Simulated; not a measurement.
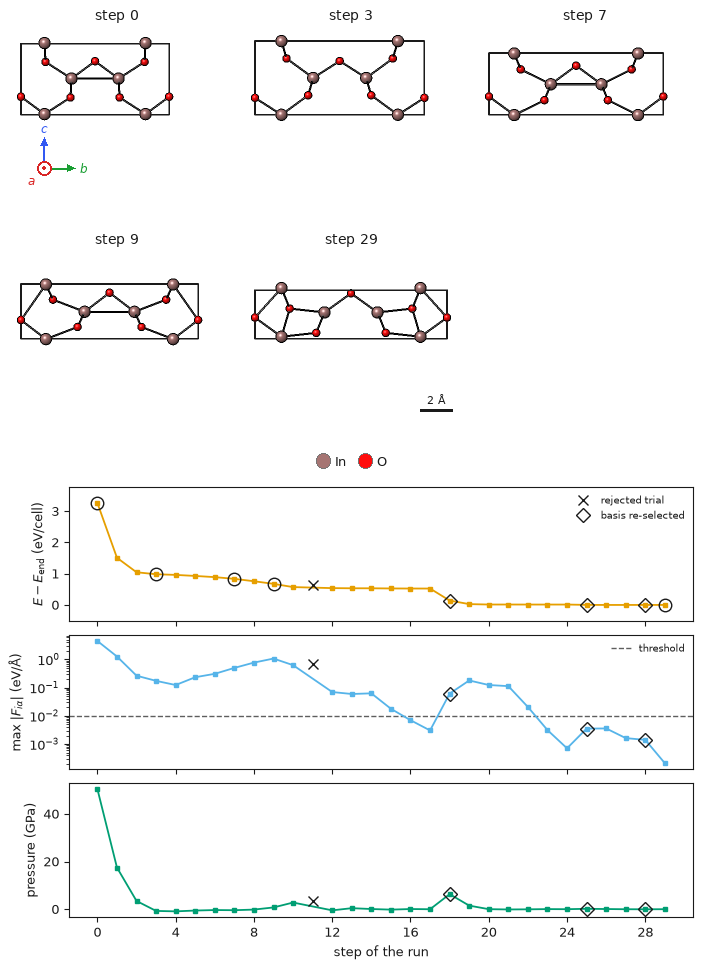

Frames of a relaxation of crystalline In2O3 (built on the Ga2S3-44 type type), marked on the history of the run. Style: ball-and-stick. Shown: the conventional cell (2 times the calculation's cell), along the a axis. Lengths and directions refer to the drawn axes.

The calculation used an electronic-structure code, DFT, PBEsol, plane waves, PAW. Settings: plane-wave cutoff 420 eV; k-point mesh 8 × 8 × 8; occupations fermi dirac; smearing width 0.03 eV; no spin polarisation; cell and atoms relaxed; force threshold 0.01 eV/Å; at most 120 steps.

Question: Describe the path.

Answer: The run was cut off at its time limit before the relaxation converged, so the last structure is only a point on the way. Over 25 accepted moves (29 points after the start) the energy falls by 3.261 eV per cell of the calculation. The largest force component goes from 4.5 to 0.00021 eV/Å. The pressure goes from 50.40 to 0.00 GPa. The line search rejected the trial step at point 11 of the run, counted from 0. At 3 points the geometry stayed and the basis and grid were re-selected for the new cell (energy shift of 0.384 eV per cell of the calculation at most each time). The largest move relative to the cell is that of an O atom, 0.56 Å along +c. By element the largest moves are O 0.56 Å, In 0.27 Å. The volume changes by −3.5 %, with a 3.073 → 3.345 Å (+8.8 %), b 9.323 → 12.087 Å (+29.7 %), c 4.473 → 3.058 Å (−31.6 %). Among the contacts that change: In–O 3.691 → 2.494 Å, In–O 3.627 → 2.491 Å, In–In 2.966 → 3.339 Å, In–O 1.941 → 2.201 Å. New near contacts form: In–O (3.63 → 2.49 Å), In–O (3.69 → 2.49 Å). Among the angles between lasting bonds that change: O–In–O 107.7° → 80.1°, O–In–O 110.9° → 137.9°, O–In–O 112.9° → 122.7°. The space group stays Imm2 (No. 44). Cost: 9.2 min on 2 threads of Intel(R) Xeon(R) Processor @ 2.50GHz (Skylake/Cascade Lake), with other jobs on the host, peak memory 0.5 GiB. Energy changes below include the shifts from bases selected anew. From step 0 to 3: O atoms move most (0.24 Å), volume +32.2 %, energy −2.279 eV per cell of the calculation. From step 3 to 7: an O atom moves most (0.26 Å), volume −12.2 %, energy −0.148 eV per cell of the calculation. From step 7 to 9: an O atom moves most (0.16 Å), volume −9.0 %, energy −0.160 eV per cell of the calculation. From step 9 to 29: O atoms move most (0.29 Å), volume −8.6 %, energy −0.675 eV per cell of the calculation.

```json
{"step": "0", "E − E(0), meV/atom": "0.00", "largest force component, eV/Å": "4.4942", "pressure, GPa": "50.40", "volume, Å³/atom": "12.817", "note": ""}
{"step": "1", "E − E(0), meV/atom": "-350.34", "largest force component, eV/Å": "1.2643", "pressure, GPa": "17.47", "volume, Å³/atom": "14.478", "note": ""}
{"step": "2", "E − E(0), meV/atom": "-443.11", "largest force component, eV/Å": "0.2645", "pressure, GPa": "3.46", "volume, Å³/atom": "16.001", "note": ""}
{"step": "3", "E − E(0), meV/atom": "-455.74", "largest force component, eV/Å": "0.1735", "pressure, GPa": "-0.73", "volume, Å³/atom": "16.943", "note": ""}
{"step": "4", "E − E(0), meV/atom": "-459.92", "largest force component, eV/Å": "0.1235", "pressure, GPa": "-0.91", "volume, Å³/atom": "16.694", "note": ""}
{"step": "5", "E − E(0), meV/atom": "-466.62", "largest force component, eV/Å": "0.2333", "pressure, GPa": "-0.57", "volume, Å³/atom": "16.068", "note": ""}
{"step": "6", "E − E(0), meV/atom": "-474.25", "largest force component, eV/Å": "0.3084", "pressure, GPa": "-0.36", "volume, Å³/atom": "15.471", "note": ""}
{"step": "7", "E − E(0), meV/atom": "-485.30", "largest force component, eV/Å": "0.4991", "pressure, GPa": "-0.42", "volume, Å³/atom": "14.870", "note": ""}
{"step": "8", "E − E(0), meV/atom": "-500.48", "largest force component, eV/Å": "0.7707", "pressure, GPa": "-0.16", "volume, Å³/atom": "14.222", "note": ""}
{"step": "9", "E − E(0), meV/atom": "-517.24", "largest force component, eV/Å": "1.0708", "pressure, GPa": "0.74", "volume, Å³/atom": "13.527", "note": ""}
{"step": "10", "E − E(0), meV/atom": "-537.93", "largest force component, eV/Å": "0.6245", "pressure, GPa": "2.79", "volume, Å³/atom": "12.836", "note": ""}
{"step": "11", "E − E(0), meV/atom": "-527.45", "largest force component, eV/Å": "0.6833", "pressure, GPa": "3.57", "volume, Å³/atom": "12.239", "note": "rejected"}
{"step": "12", "E − E(0), meV/atom": "-544.58", "largest force component, eV/Å": "0.0698", "pressure, GPa": "-0.48", "volume, Å³/atom": "12.782", "note": ""}
{"step": "13", "E − E(0), meV/atom": "-545.60", "largest force component, eV/Å": "0.0594", "pressure, GPa": "0.43", "volume, Å³/atom": "12.624", "note": ""}
{"step": "14", "E − E(0), meV/atom": "-545.74", "largest force component, eV/Å": "0.0627", "pressure, GPa": "0.07", "volume, Å³/atom": "12.618", "note": ""}
{"step": "15", "E − E(0), meV/atom": "-546.69", "largest force component, eV/Å": "0.0178", "pressure, GPa": "-0.18", "volume, Å³/atom": "12.519", "note": ""}
{"step": "16", "E − E(0), meV/atom": "-547.19", "largest force component, eV/Å": "0.0070", "pressure, GPa": "0.07", "volume, Å³/atom": "12.433", "note": ""}
{"step": "17", "E − E(0), meV/atom": "-547.27", "largest force component, eV/Å": "0.0030", "pressure, GPa": "-0.02", "volume, Å³/atom": "12.417", "note": ""}
{"step": "18", "E − E(0), meV/atom": "-624.15", "largest force component, eV/Å": "0.0612", "pressure, GPa": "6.31", "volume, Å³/atom": "12.417", "note": "same geometry, new basis"}
{"step": "19", "E − E(0), meV/atom": "-646.97", "largest force component, eV/Å": "0.1793", "pressure, GPa": "1.50", "volume, Å³/atom": "12.398", "note": ""}
{"step": "20", "E − E(0), meV/atom": "-649.60", "largest force component, eV/Å": "0.1237", "pressure, GPa": "0.01", "volume, Å³/atom": "12.386", "note": ""}
{"step": "21", "E − E(0), meV/atom": "-649.56", "largest force component, eV/Å": "0.1128", "pressure, GPa": "-0.11", "volume, Å³/atom": "12.429", "note": ""}
{"step": "22", "E − E(0), meV/atom": "-649.73", "largest force component, eV/Å": "0.0206", "pressure, GPa": "-0.06", "volume, Å³/atom": "12.415", "note": ""}
{"step": "23", "E − E(0), meV/atom": "-649.82", "largest force component, eV/Å": "0.0031", "pressure, GPa": "0.04", "volume, Å³/atom": "12.399", "note": ""}
{"step": "24", "E − E(0), meV/atom": "-649.79", "largest force component, eV/Å": "0.0007", "pressure, GPa": "0.00", "volume, Å³/atom": "12.405", "note": ""}
{"step": "25", "E − E(0), meV/atom": "-651.89", "largest force component, eV/Å": "0.0035", "pressure, GPa": "0.17", "volume, Å³/atom": "12.405", "note": "same geometry, new basis"}
{"step": "26", "E − E(0), meV/atom": "-652.29", "largest force component, eV/Å": "0.0036", "pressure, GPa": "0.07", "volume, Å³/atom": "12.371", "note": ""}
{"step": "27", "E − E(0), meV/atom": "-652.29", "largest force component, eV/Å": "0.0016", "pressure, GPa": "-0.02", "volume, Å³/atom": "12.372", "note": ""}
{"step": "28", "E − E(0), meV/atom": "-652.19", "largest force component, eV/Å": "0.0014", "pressure, GPa": "-0.03", "volume, Å³/atom": "12.372", "note": "same geometry, new basis"}
{"step": "29", "E − E(0), meV/atom": "-652.22", "largest force component, eV/Å": "0.0002", "pressure, GPa": "0.00", "volume, Å³/atom": "12.365", "note": ""}
```
